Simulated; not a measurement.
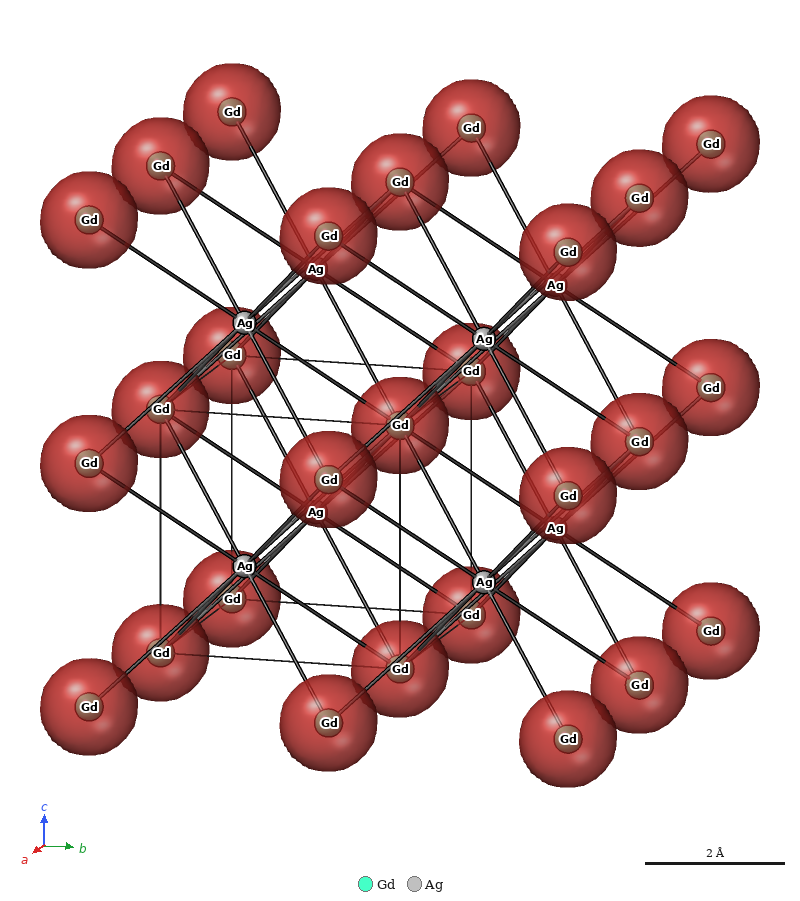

The picture shows: GdAg. Isosurfaces of the spin density at +1 (red) and −1 e/Å³ (blue), seen slightly off an axis. Sticks mark near contacts.

Space group Pm-3m; a generated structure, not necessarily the stable one; built by placing these elements on a known structure type; spin-polarised.

Computed with DFT PBEsol, scalar-relativistic, plane waves, PAW.

Core electrons are frozen (PAW), and the valence fields are smoothed inside the atomic spheres.

```
CELL_PARAMETERS angstrom
3.60859 0.00000 0.00000
0.00000 3.60859 0.00000
0.00000 0.00000 3.60859
ATOMIC_POSITIONS crystal
Gd 0.00000 0.00000 0.00000
Ag 0.50000 0.50000 0.50000
```

Which atoms carry the moments, and with what signs?

The largest spin moments sit on Gd: +7.0 μB in one cell of 2 atoms: parallel main moments, as the calculation's own cell holds one site of this kind. The cell of the calculation (2 atoms) carries 7.2 μB of net spin moment. Only one sign reaches the isovalue.

The PBEsol cell relaxation behind this (2 atoms in its input) took 6.7 s of wall time on 8 threads of Arm Neoverse V1, with a peak memory of 0.45 GiB. The host was shared, and the program was a development build.
